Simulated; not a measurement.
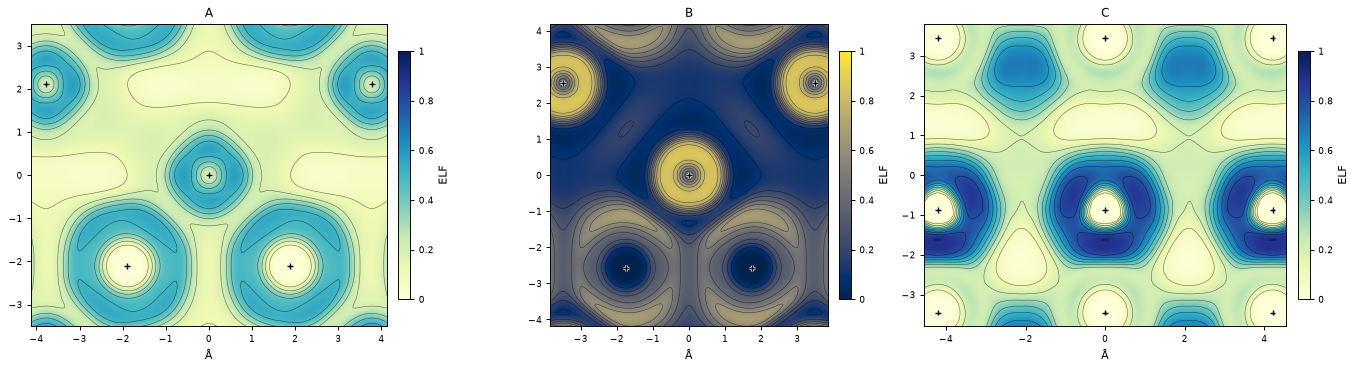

The ELF of 3 systems, each on a plane through atoms (crosses mark nuclei in the plane).

Method: DFT PBE, scalar-relativistic, plane waves, PAW.

System 1: YSb, the (110) plane of the conventional cell. Space group P6₃/mmc; a generated structure, not necessarily the stable one.

```yaml
crystal:
  lattice:
    - [4.43743, 0.00000, 0.00000]
    - [-2.21871, 3.84292, 0.00000]
    - [0.00000, 0.00000, 6.98162]
  atoms:
    - { symbol: Y, position: [0.33333, 0.66667, 0.75000] }
    - { symbol: Sb, position: [0.00000, 0.00000, 0.00000] }
    - { symbol: Y, position: [0.66667, 0.33333, 0.25000] }
    - { symbol: Sb, position: [0.00000, 0.00000, 0.50000] }
```

System 2: InP, the (010) plane of the conventional cell. Space group P6₃mc; a generated structure, not necessarily the stable one.

System 3: TePd, the (110) plane of the conventional cell. Space group P6₃/mmc; a generated structure, not necessarily the stable one.

```cif
data_structure
_symmetry_space_group_name_H-M 'P 1'
_symmetry_Int_Tables_number 1
_cell_length_a 3.6462
_cell_length_b 3.6462
_cell_length_c 7.5596
_cell_angle_alpha 90.000
_cell_angle_beta 90.000
_cell_angle_gamma 120.000
_cell_volume 87.04
loop_
_atom_site_label
_atom_site_type_symbol
_atom_site_fract_x
_atom_site_fract_y
_atom_site_fract_z
_atom_site_occupancy
Pd1 Pd 0.33333 0.66667 0.75000 1
Te1 Te 0.00000 0.00000 0.00000 1
Pd2 Pd 0.66667 0.33333 0.25000 1
Te2 Te 0.00000 0.00000 0.50000 1
```

Match each panel to its system.

Panel A is system 3, TePd: the plane holds Pd and Te. Te–Pd (2.83 Å): the ELF is about 0.40 at the midpoint and 0.20 at its lowest between the atoms; no localised pair shows between them. Panel B is system 1, YSb: the plane holds Y and Sb. Y–Sb (3.10 Å): the ELF peaks at about 0.60 in the valence shell of Sb, 1.3 Å from its nucleus, and drops to about 0.15 between the two atoms. Panel C is system 2, InP: the plane holds In and P. In–P (2.59 Å): the ELF peaks at about 0.90 in the valence shell of P, 0.7 Å from its nucleus, and is about 0.55 at the midpoint.

Wall time of the runs with 4 atoms in the input: PBE single point, 74 s; PBE cell relaxation (2 runs), 78 to 93 s each. They ran on one thread of Arm Neoverse V1. Launch command: `dft run input.yaml --threads 1 --pin off --max-ram 2560MiB --backend cpu --events-out ev --progress --plain --runs-dir out`. This isn't a like-for-like benchmark. The hosts were shared with other jobs. The program was a development build.
